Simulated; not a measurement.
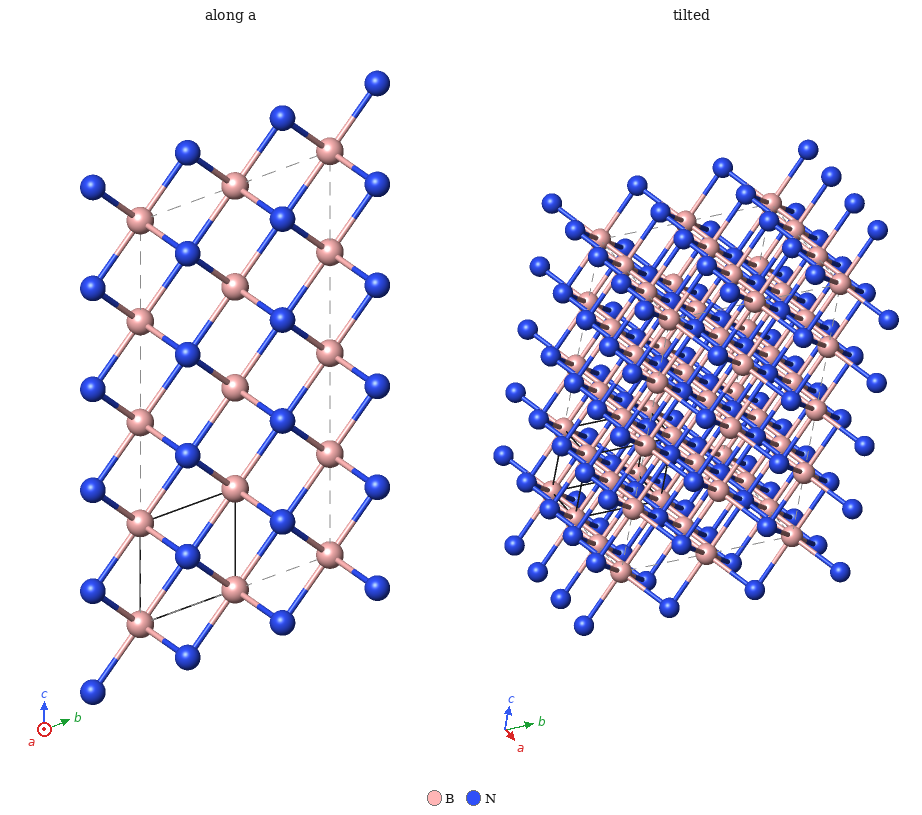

We look at a ball-and-stick model of the crystal along the a axis and slightly off an axis. Solid lines give the simulation cell, repeated here 3×2×4 times. Some neighbours outside the box are added.

Here is the input:
```yaml
crystal:
  lattice:
    - [0.0414342689, 1.7872602038, 1.7872602038]
    - [1.7872602038, 0.0414342689, 1.7872602038]
    - [1.7872602038, 1.7872602038, 0.0414342689]
  atoms:
    - { symbol: B, position: [0.0, 0.0, 0.0] }
    - { symbol: "N", position: [0.5, 0.5, 0.5] }
kpoints:
  mp_grid: { grid: [8, 8, 8] }
  band_path:
    path:
      - [0.0, 0.0, 0.0]
      - [0.5, 0.0, 0.5]
      - [0.625, 0.25, 0.625]
      - [0.375, 0.375, 0.75]
      - [0.5, 0.5, 0.5]
      - [0.5, 0.25, 0.75]
      - [0.0, 0.1666666667, -0.1666666667]
    npoints: 1
hamiltonian:
  xc: hse06
scf:
  occupations: { method: fixed }
  n_extra_bands: 4
output:
  forces: true
  stress: true
  eigenvalues: true
```

Level of theory: DFT, HSE06, plane waves, PAW. Settings were a cutoff energy of 420 eV, k-point mesh 8×8×8, no spin polarisation.

Metal or not?

Answer. A semiconductor at this level, with a gap of 1.77 eV, indirect; the smallest direct gap is 6.61 eV.

Give the pressure and its sign.

Answer. The computed pressure is -21.0 GPa (stretched: it would shrink).

Source of the structure: a structure type filled with these elements by a generator (whether the compound takes this form wasn't checked). The cell was then strained or its atoms displaced on purpose. The program was used for an electronic-structure calculation on it.

At this level of theory the cell isn't at rest (stretched, at -21 GPa), so its distances can differ from those at equilibrium, the more so the softer the solid.

Cost: the HSE06 single point behind this (2 atoms in its input) took 11 s of wall time on 4 threads (processor not recorded). The program was a development build.
